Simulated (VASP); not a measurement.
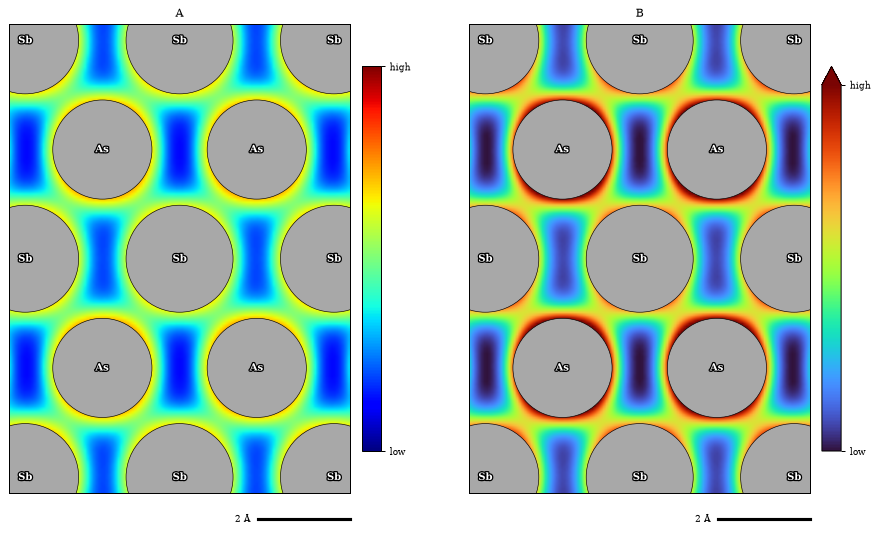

SbAs: 2 fields on the (011̄) plane of the conventional cell, with unlabelled colour scales. Grey discs cover the atomic cores.

Space group Pm-3m; a generated structure, not necessarily the stable one; computed pressure about 16 GPa in this cell.

The calculation used Kohn-Sham DFT of a periodic cell, LDA, VASP PAW LDA potentials, recommended in VASP.

**Which field does each panel show? The fields are: electron localisation function and valence pseudo-density.**

Panel A: electron localisation function. Panel B: valence pseudo-density. From the grid: Sb–As (2.90 Å): ρ at the midpoint is about 0.28 e/Å³; the ELF is about 0.50 at the midpoint.

Timing: the LDA single point behind this (2 atoms in its input) took 4.7 s of wall time on one MPI rank of Intel Xeon Platinum 8488C (Sapphire Rapids). The host was shared, so the time is rough.
